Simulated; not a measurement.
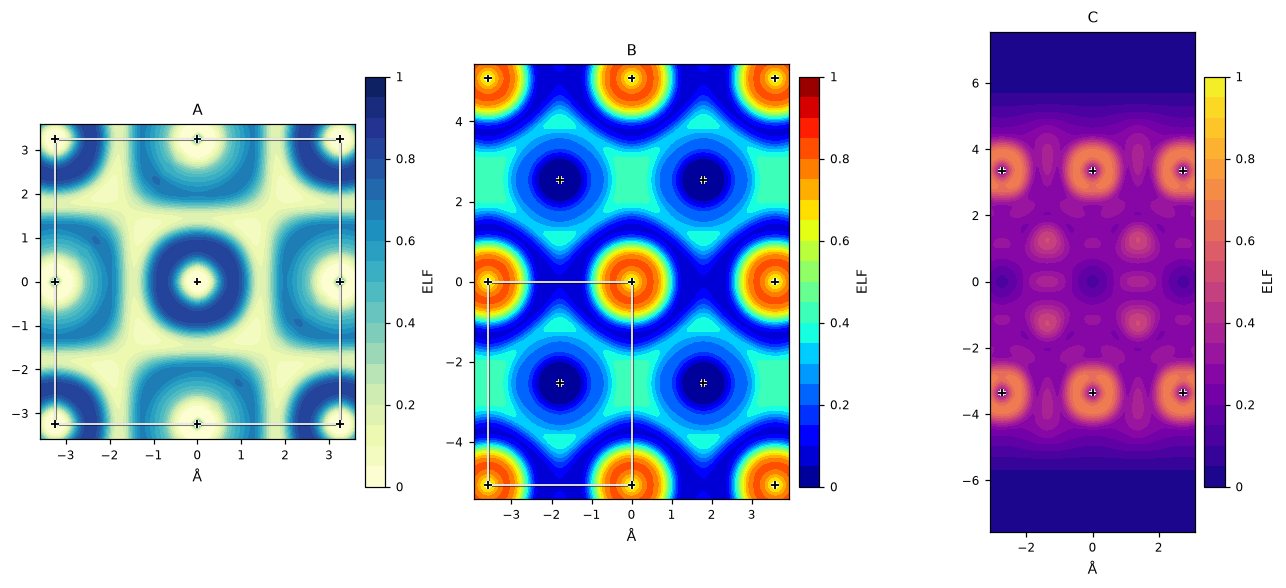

The ELF of 3 systems, each on a plane through atoms (crosses mark nuclei in the plane).

These are results of DFT PBE, scalar-relativistic, plane waves, PAW, not measurements.

System 1: YbZn, the (110) plane of the conventional cell. Space group Pm-3m; a generated structure, not necessarily the stable one; built by placing these elements on a known structure type; computed without spin polarisation; no Hubbard U on the f states and no spin–orbit coupling.

System 2: LaTe, the (100) plane of the conventional cell. Space group Fm-3m; a generated structure, not necessarily the stable one; built by placing these elements on a known structure type; computed without spin polarisation.

```
La Te
1.0
     6.48680    0.00000    0.00000
     0.00000    6.48680    0.00000
     0.00000    0.00000    6.48680
La Te
4 4
Direct
  0.50000 0.00000 0.00000
  0.00000 0.50000 0.00000
  0.00000 0.00000 0.50000
  0.50000 0.50000 0.50000
  0.00000 0.00000 0.00000
  0.50000 0.50000 0.00000
  0.50000 0.00000 0.50000
  0.00000 0.50000 0.50000
```

System 3: Ir (slab), the (100) plane of the calculation cell, a cut from vacuum to vacuum. Changed on purpose from its base cell (repeats removed: 1); not relaxed (largest force 0.5 eV/Å); computed without spin polarisation.

```
Ir
1.0
     2.73697    0.00000    0.00000
    -1.36848    2.37028    0.00000
     0.00000    0.00000   21.70417
Ir
4
Direct
  0.66667 0.33333 0.34556
  0.33333 0.66667 0.44852
  0.00000 0.00000 0.55148
  0.66667 0.33333 0.65444
```

### Which map belongs to which system?

Panel A is system 2, LaTe: the plane holds La and Te. La–Te (3.24 Å): the ELF peaks at about 0.65 in the valence shell of Te, 1.3 Å from its nucleus, and drops to about 0.15 between the two atoms. Panel B is system 1, YbZn: the plane holds Yb and Zn. Yb–Zn (3.11 Å): the ELF is about 0.20 at the midpoint; no shared electron pair shows on this line. Panel C is system 3, Ir: the plane holds Ir. Ir–Ir (2.74 Å): the ELF is about 0.35 at the midpoint.

Wall-clock times: PBE cell relaxation (2 runs, 2 atoms), 8.9 to 16 s each on 2 to 4 threads; PBE single point (4 atoms), 13 s on 2 threads. They ran on Arm Neoverse V1. Launch command of the longest: `dft run input.yaml --threads 2 --pin off --max-ram 5632MiB --backend cpu --events-out ev --progress --plain --runs-dir out`. The times give a sense of scale, and aren't a controlled comparison. The hosts were shared, and the program was a development build.
